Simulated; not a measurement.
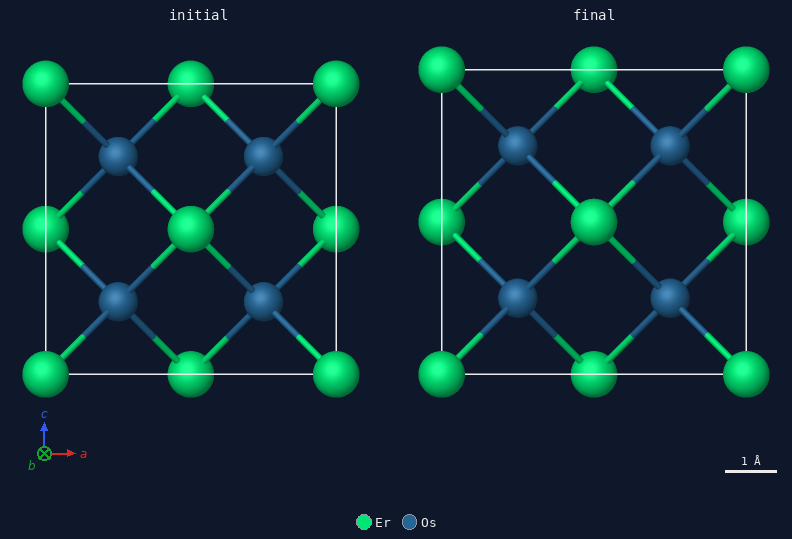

The structure of solid ErOs$_{2}$ (a generated structure, set up in Fm-3m) before (left) and after (right) a relaxation, at one scale.

Style: ball-and-stick. Shown: the conventional cell (4 times the calculation's cell), along the b axis. Lengths and directions refer to the drawn axes.

The calculation used DFT, PAW plane waves, r2SCAN.

The input:
```yaml
crystal:
  lattice:
    - [0.0, 2.87698059, 2.87698059]
    - [2.87698059, 0.0, 2.87698059]
    - [2.87698059, 2.87698059, 0.0]
  atoms:
    - { symbol: Er, position: [0.0, 0.0, 0.0], spin: 2.9 }
    - { symbol: Os, position: [0.25, 0.25, 0.25] }
    - { symbol: Os, position: [0.75, 0.75, 0.75] }
kpoints:
  mp_grid: { grid: [5, 5, 5], shift: [0, 0, 0] }
magnetization:
  spin_polarized: true
scf:
  occupations: { method: fermi_dirac, width: 0.1085 }
  max_iter: 75
hamiltonian:
  pseudopotentials: { kind: paw }
  xc: r2scan
basis:
  ecutwfc: 500
output:
  forces: true
  stress: true
  eigenvalues: true
relax:
  max_steps: 2
  cell: {}
```

Launched with:
```bash
dft run input.yaml --threads 1 --pin off --max-ram 2560MiB --backend cpu --events-out ev --progress --plain --runs-dir out
```

### Summarise the run.

The relaxation stopped without meeting its thresholds, so the last structure isn't shown to be converged. The input was poor on purpose: too few relaxation steps. Over 1 geometry step the energy falls by 1.246 eV per cell of the calculation. All forces vanish by symmetry, so only the cell relaxes. The pressure goes from 47.47 to 11.74 GPa. The atoms keep their places relative to the cell (all moves are under 0.005 Å). Cell: a = b = c 5.754 → 6.034 Å (+4.9 %). Volume +15.3 %. Some distances before and after: Os2–Os3 2.877 → 3.017 Å, Er1–Os2 2.492 → 2.613 Å. The space group stays Fm-3m (No. 225).

Limits of the set-up: 4f states are treated without a Hubbard U.

Time and hardware: a run of the calculation behind this (3 atoms in its input) lasted 32 s of wall time on one thread of Arm Neoverse V2, with a peak memory of 0.46 GiB. The host was shared with other jobs. The program was a development build.
